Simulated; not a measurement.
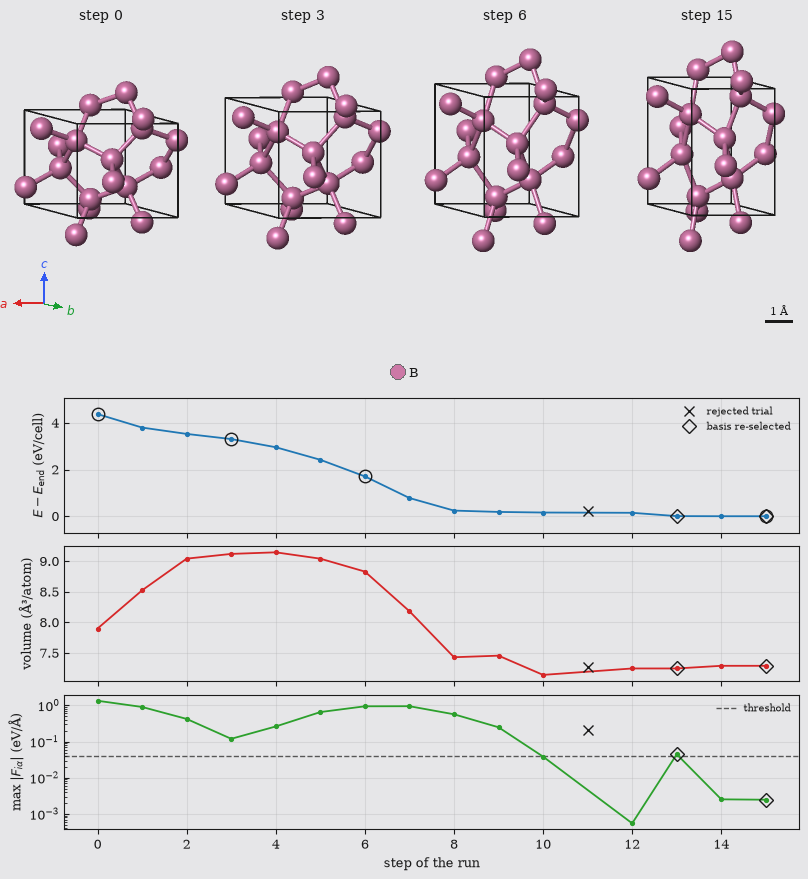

Frames of a relaxation of crystalline B (a generated structure, set up in P6_122) (coarse preliminary run), marked on the history of the run. Style: ball-and-stick. Shown: the cell of the calculation, from a free direction.

All numbers below come from DFT PBE, scalar-relativistic, plane waves, PAW. (plane-wave cutoff 420 eV; k-point mesh 6 × 6 × 6; occupations gaussian; smearing width 0.1 eV; no spin polarisation; cell and atoms relaxed; force threshold 0.04 eV/Å; at most 70 steps)

Question: What happens along the run?

Answer: The largest moves relative to the cell, 0.20 Å, are those of B atoms. The volume changes by −7.7 %, with a = b 3.867 → 3.203 Å (−17.2 %), c 3.661 → 4.923 Å (+34.5 %). Among the contacts that change: B–B 2.699 → 2.208 Å, B–B 1.678 → 1.753 Å, B–B 1.682 → 1.705 Å. Bond angles that change, for instance: B–B–B 107.1° → 144.6°, B–B–B 106.9° → 79.4°, B–B–B 105.3° → 116.8°. The space group stays P6_122 (No. 178). Over 12 accepted moves (15 points after the start) the energy falls by 4.375 eV per cell of the calculation. The largest force component goes from 1.3 to 0.0025 eV/Å. The pressure goes from 29.91 to 0.08 GPa. The line search rejected the trial step at point 11 of the run, counted from 0. The SCF was repeated twice at an unchanged geometry on a basis and grid sized afresh for the cell, which shifted the energy by 0.142 eV per cell of the calculation at most. Energy changes below include the shifts from bases selected anew. From step 0 to 3: B atoms move most (0.04 Å), volume +15.4 %, energy −1.069 eV per cell of the calculation. From step 3 to 6: B atoms move most (0.05 Å), volume −3.2 %, energy −1.599 eV per cell of the calculation. From step 6 to 15: B atoms move most (0.18 Å), volume −17.4 %, energy −1.706 eV per cell of the calculation.

```tsv
step	E − E(0), meV/atom	largest force component, eV/Å	pressure, GPa	volume, Å³/atom	note
0	0.00	1.3456	29.91	7.900	
1	-96.23	0.9062	11.91	8.525	
2	-141.48	0.4234	0.71	9.042	
3	-178.23	0.1195	-1.35	9.119	
4	-236.53	0.2625	-3.66	9.145	
5	-326.19	0.6556	-5.86	9.041	
6	-444.78	0.9466	-8.55	8.831	
7	-599.11	0.9518	-6.61	8.183	
8	-688.78	0.5693	-0.69	7.430	
9	-698.35	0.2490	-2.20	7.456	
10	-702.60	0.0385	4.53	7.142	
11	-688.83	0.2161	-7.79	7.269	rejected
12	-704.56	0.0006	-0.03	7.247	
13	-728.19	0.0447	1.99	7.247	same geometry, new basis
14	-729.01	0.0025	0.06	7.290	
15	-729.11	0.0025	0.08	7.290	same geometry, new basis
```

Time and hardware: the PBE cell relaxation behind this (6 atoms in its input) took 33 s of wall time on one thread of Intel Xeon Platinum 8488C (Sapphire Rapids), with a peak memory of 0.36 GiB. The command was `dft run input.yaml --threads 1 --pin off --max-ram 2560MiB --backend cpu --events-out ev --progress --plain --runs-dir out`. The host was shared with other jobs. The program was a development build.
